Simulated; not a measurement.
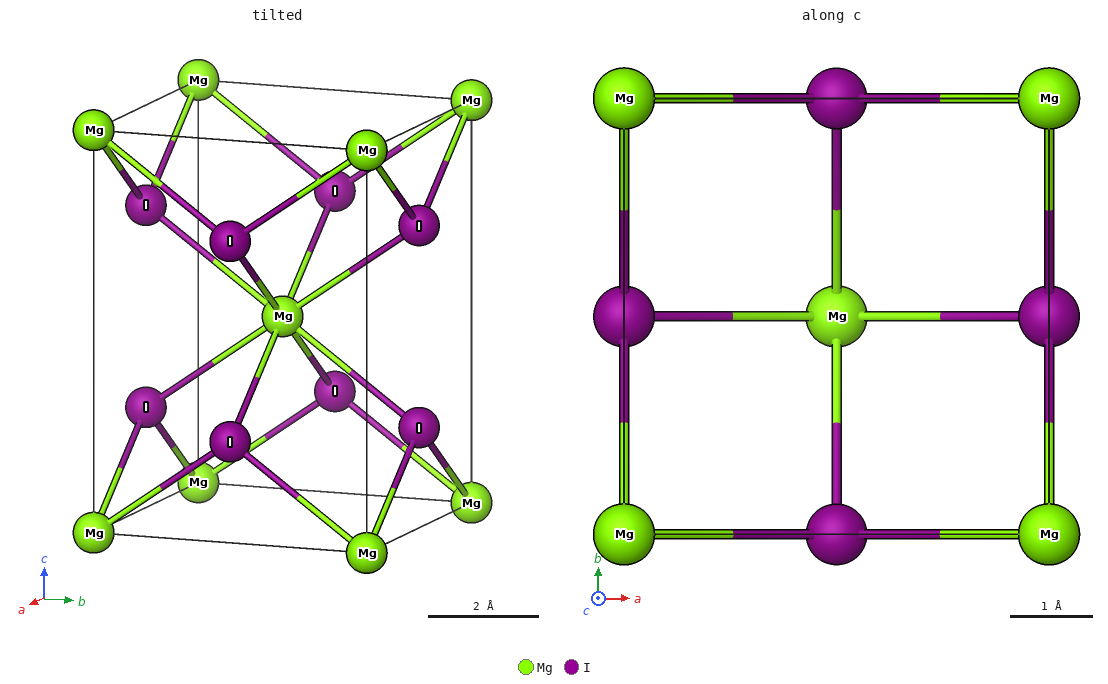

The crystal in a ball-and-stick representation, seen slightly off an axis and along the c axis. The parallelepiped is the conventional unit cell.

MgI$_{2}$, space group Immm (No. 71), a = 5.244 Å, b = 5.379 Å, c = 7.511 Å, α = 90.00°, β = 90.00°, γ = 90.00°. Its origin is a structure type filled with these elements by a generator (whether the compound takes this form wasn't checked). The cell was then strained or its atoms displaced on purpose. It went into a calculation with the program.

This one geometry was computed with an electronic-structure code (DFT, plane waves, PAW) at three levels of theory: HSE06, PBE and r2SCAN. It was relaxed with r2SCAN and then strained.

How does the band gap change with the level of theory?

PBE: a gap of 0.62 eV, indirect; r2SCAN: a gap of 1.35 eV, indirect; HSE06: a gap of 1.44 eV, indirect.

Collect the results in a table.

| level | cutoff (eV) | k-mesh of the run's cell | gap (eV) | pressure (GPa) |
| --- | --- | --- | --- | --- |
| HSE06 | 420 | 4×4×4 | 1.44 | -0.4 |
| PBE | 420 | 6×6×6 | 0.62 | 0.2 |
| r2SCAN | 500 | 6×6×6 | 1.35 | 0.0 |

Gaps are taken on the k-mesh, the band path or extra points of each run.

Wall-clock times with 3 atoms in the input: PBE single point, 2.3 s; r2SCAN single point, 5.5 s; HSE06 single point, 43 s. They ran on 4 threads (processor not recorded). This isn't a like-for-like benchmark. The program was a development build.
